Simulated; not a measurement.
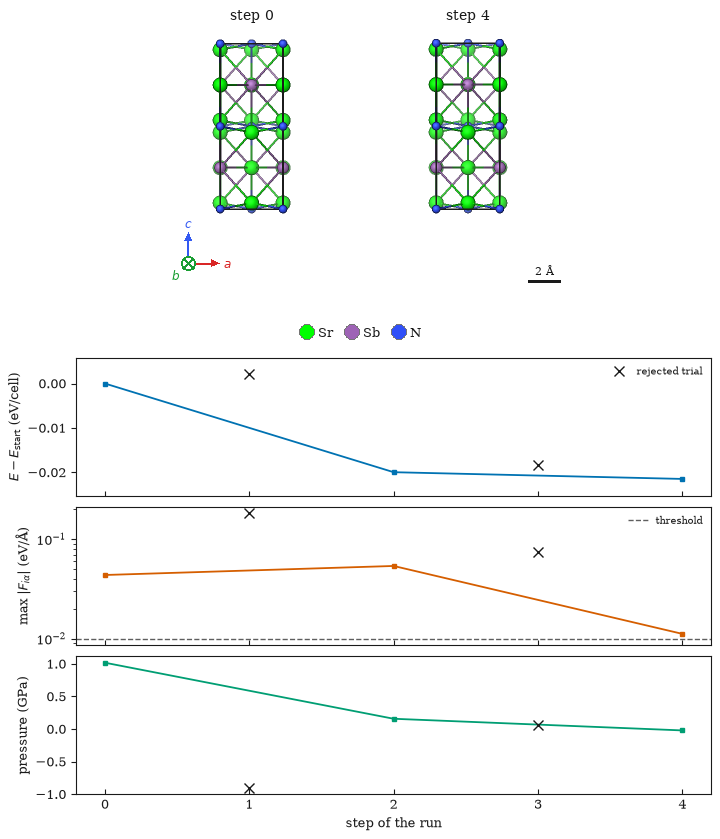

First and last geometry of a relaxation of a crystal of Sr$_{3}$SbN (built on the Ti3ZnN-63 type type), with the history of the run. Style: ball-and-stick. Shown: the conventional cell (2 times the calculation's cell), along the b axis. Lengths and directions refer to the drawn axes.

Computed with an electronic-structure code, DFT, r2SCAN+rVV10, plane waves, PAW. (plane-wave cutoff 500 eV; k-point mesh 6 × 6 × 2; occupations fermi dirac; smearing width 0.03 eV; no spin polarisation; cell and atoms relaxed; force threshold 0.01 eV/Å; at most 120 steps)

Question: Did the run converge, and what did it change?

Answer: The run was cut off at its time limit before the relaxation converged, so the last structure is only a point on the way. After 2 accepted moves (4 points after the start) the energy has fallen by 21.5 meV per cell of the calculation. Largest force component: 0.044 eV/Å at the start, 0.011 eV/Å at the end. Pressure: 1.02 GPa at the start and −0.02 GPa at the end. The line search rejected the trial steps at points 1, 3 of the run, counted from 0. The largest moves relative to the cell, 0.017 Å, are those of Sr atoms. Largest moves by element: Sr 0.017 Å, Sb 0.012 Å. N stays in place. Cell: a 3.928 → 3.976 Å (+1.2 %), b 13.616 → 13.716 Å (+0.7 %), c 10.344 → 10.378 Å (+0.3 %). Volume +2.3 %. Some distances before and after: Sb–Sr 4.000 → 4.059 Å, Sb–Sr 3.415 → 3.441 Å, N–Sr 2.619 → 2.644 Å, Sr–Sr 3.464 → 3.487 Å. The space group stays Cmcm (No. 63). The run took 7.7 min on 4 threads of Intel(R) Xeon(R) Processor @ 2.50GHz (Skylake/Cascade Lake) (shared host), peak memory 2.4 GiB.

```
step  E − E(0), meV/atom  largest force component, eV/Å  pressure, GPa  volume, Å³/atom      note
   0                0.00                         0.0437           1.02           27.663          
   1                0.20                         0.1817          -0.91           28.797  rejected
   2               -2.00                         0.0538           0.16           28.190          
   3               -1.83                         0.0742           0.06           28.250  rejected
   4               -2.15                         0.0112          -0.02           28.296
```
